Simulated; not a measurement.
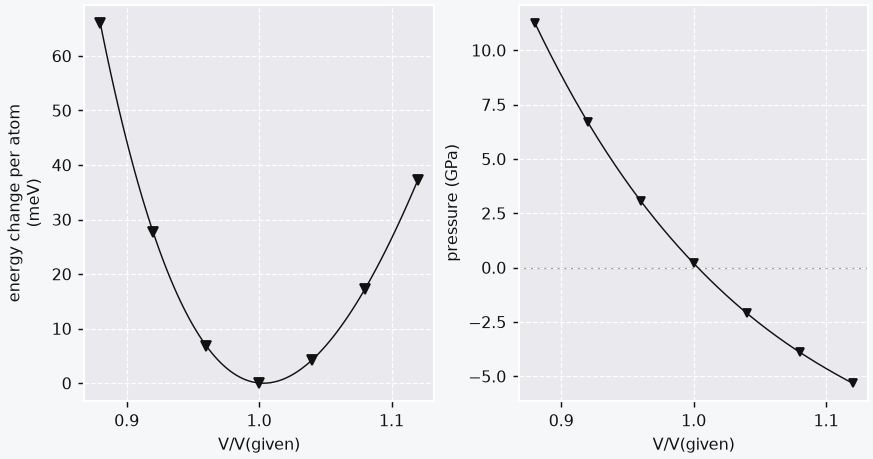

Caption: Energy change per atom and pressure against V/V(given) for Ga, space group P6_3/mmc (No. 194).

V(given) is 17.26 Å³/atom.

A third-order Birch–Murnaghan fit gives V0 = 17.32 Å³/atom, B0 = 63 GPa and B′ = 4.8. The energy change per atom is 66.09 meV at V/V(given) 0.88 and 37.29 meV at 1.12; the lowest computed point is at V/V(given) 1.00 (0.00 meV). The pressure falls from 11.27 GPa at V/V(given) 0.88 to −5.32 GPa at 1.12, and changes sign near 1.00.

Calculation: plane-wave DFT, scalar-relativistic PAW made under PBE with cores redone for the functional, no dispersion; the given relaxed cell is scaled uniformly, energy at zero smearing counts from the unscaled cell, pressure at the given Fermi-Dirac smearing is positive in compression. Level: LDA, no spin polarisation.

wave cutoff 420 eV; smearing width 0.1 eV; k mesh 14×14×8.

Cell as given: a = 2.934 Å, b = 2.934 Å, c = 4.632 Å, α = 90.00°, β = 90.00°, γ = 120.00°; 2 atoms.

Run times: 7 timed runs behind this (inputs of 2 atoms) needed 1.7 to 2.9 s of wall time each (median 2.4 s), on 2 threads of Intel Xeon Platinum 8375C (Ice Lake). The hosts were shared, and the program was a development build.
